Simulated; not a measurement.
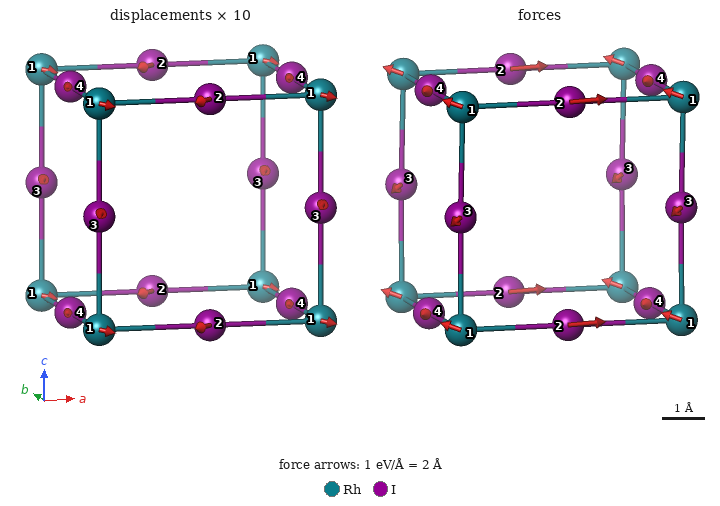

Left: a crystal of RhI3 (built on the ReO3 type), with red arrows for the displacements applied to it (without the part that the change of the cell carries along). Right: the displaced structure with the computed forces. Besides, the cell is strained by +0.9 % along [2 −3 1], −0.8 % along [2 2 1], −1.7 % along [1 0 −2] (volume −1.7 %). Style: ball-and-stick. Shown: the cell of the calculation, slightly off an axis.

Method: DFT PBE, scalar-relativistic, plane waves, PAW. Set-up: plane-wave cutoff 420 eV; k-point mesh 6 × 6 × 6; occupations gaussian; smearing width 0.05 eV; no spin polarisation.

Describe the distortion and the response.

Atoms are displaced by up to 0.06 Å (root mean square over those that move 0.05 Å) relative to the cell: I2 0.06 Å along [−1 −1 0], Rh1 0.04 Å roughly along [3 −2 −1]. No relaxation follows. Near-neighbour distances before and after: I–Rh 2.726 → 2.627 to 2.796 Å. The space group (tolerance 0.01 Å) goes from Pm-3m (No. 221) to P1 (No. 1). It costs 6.7 meV per atom. The pressure goes from 0.0 to 0.8 GPa. The principal stresses (compression positive) are 1.0 GPa roughly along [3 1 −1], 0.8 GPa along [1 2 3], 0.6 GPa along [1 −2 1]. The largest force is 0.47 eV/Å, on I2, along +a. The forces point partly back along the displacements (cosine −0.67). Both are metals.

Of two timed runs behind this (PBE single point; inputs of 4 atoms), the shorter took 3.3 s of wall time and the longer 32 s, on 2 threads of Arm Neoverse V2. Launch command: `dft run input.yaml --threads 2 --pin off --max-ram 2662MiB --backend cpu --events-out ev --progress --plain --runs-dir out`. The hosts were shared, so the times are rough. The program was a development build.
